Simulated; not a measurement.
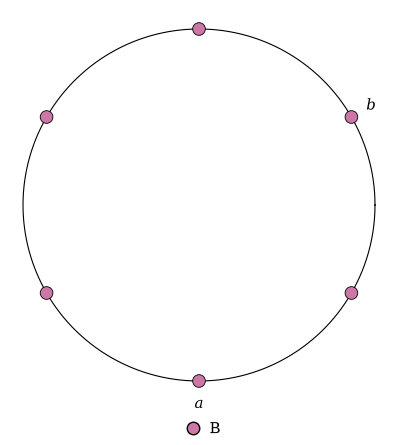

Directions from one boron atom at (0, 0, 0) to its bonded neighbours, in stereographic projection down c (filled: above the plane of the page or in it, open: below). Crystal: B, the end point of a relaxation with DFT PBEsol, scalar-relativistic, plane waves, PAW; the starting structure was generated, so it need not be a known form of this composition. Geometry calculated from the standardised cell; symmetry tolerance 0.002 Å.

Neighbours are counted up to 1.95 Å for B.

```
CELL_PARAMETERS angstrom
1.70668 0.00000 0.00000
-0.85334 1.47803 0.00000
0.00000 0.00000 31.94799
ATOMIC_POSITIONS crystal
B 0.00000 0.00000 0.00000
B 0.33333 0.66667 0.88890
B 0.00000 0.00000 0.77776
B 0.66667 0.33333 0.33333
B 0.00000 0.00000 0.22224
B 0.66667 0.33333 0.11110
B 0.33333 0.66667 0.66667
B 0.66667 0.33333 0.55557
B 0.33333 0.66667 0.44443
```

**How many neighbours are there, and at what angles?**

6: 6 B at 1.71 Å. Angles between bonds: 60° (6×), 120° (6×), 180° (3×).

**What is the site's symmetry in the crystal?**

Point group -3m (D3d), order 12: one threefold axis, three twofold axes, three mirror planes, an inversion centre. In R-3m, No. 166, hexagonal axes this is Wyckoff position 3a.

The PBEsol cell relaxation behind this (3 atoms in its input) needed 5.3 min of wall time on one thread (processor not recorded). The program was a development build.
